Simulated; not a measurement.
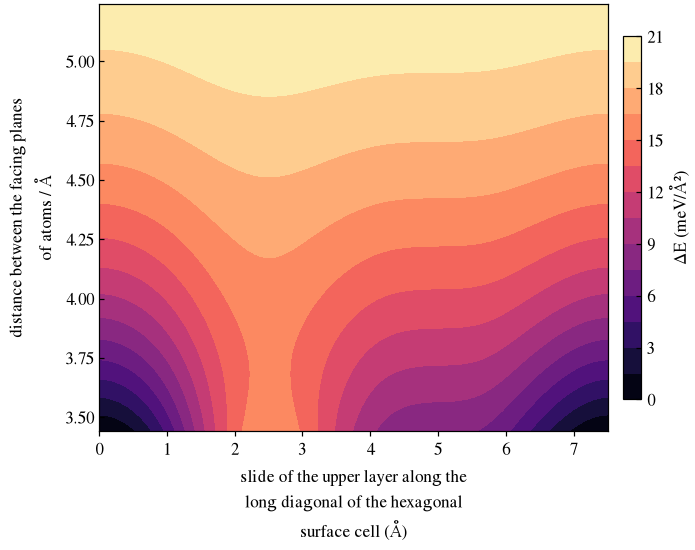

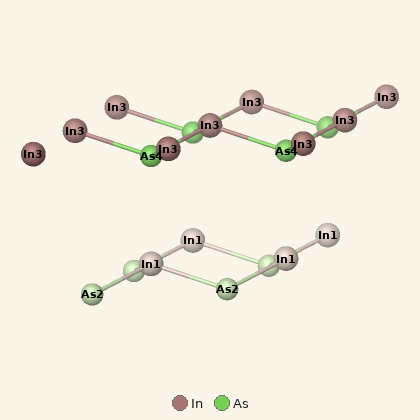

Energy landscape of a bilayer of two InAs sheets of the honeycomb type (4 atoms in the cell). The upper layer of a bilayer is slid along a line and lifted, both layers rigid. Coordinates scanned: (1) slide of the upper layer along the long diagonal of the hexagonal surface cell, from As4 above In1; (2) distance between the facing planes of atoms. The scan uses a 9 × 6 grid. Points are written as (first, second). All energies are given in meV/Å² relative to the lowest grid point. These are results of DFT PBE+D3(BJ), scalar-relativistic, plane waves, PAW, not measurements. Settings: cutoff 420 eV, k-mesh 6×6×1, gaussian smearing 0.05 eV, no spin polarisation.

The picture shows filled contours. Between grid points the surface is interpolated. The second picture is the structure at the lowest point

> Summarise what can be read from the map.

The lowest grid point is at (0.00 Å, 3.44 Å). It lies at the edge of the scanned range, so the true minimum may lie outside. The highest grid point, (2.50 Å, 5.24 Å), lies 20.9 meV/Å² above the lowest.

Grid values (meV/Å²):

```
second ↓, first →  0.00  0.83  1.67  2.50  3.34  4.17  5.01  5.84  6.67
             5.24  20.4  20.5  20.8  20.9  20.8  20.7  20.7  20.6  20.5
             4.64  17.0  17.4  18.2  18.6  18.3  17.9  17.9  17.8  17.3
             4.24  13.3  14.2  15.9  16.8  16.2  15.3  15.1  14.9  14.0
             3.96   9.6  11.1  14.2  15.7  14.6  13.1  12.8  12.4  10.8
             3.71   5.4   7.7  12.7  15.4  13.4  11.0  10.4   9.8   7.2
             3.44   0.0   3.4  11.5  16.3  12.8   8.7   7.8   6.9   2.7
```

Time for the 54 points that were run: 10 min on 1 thread of Intel(R) Xeon(R) Platinum 8488C (Sapphire Rapids), on a shared host.

PAW datasets: the set soft_1.
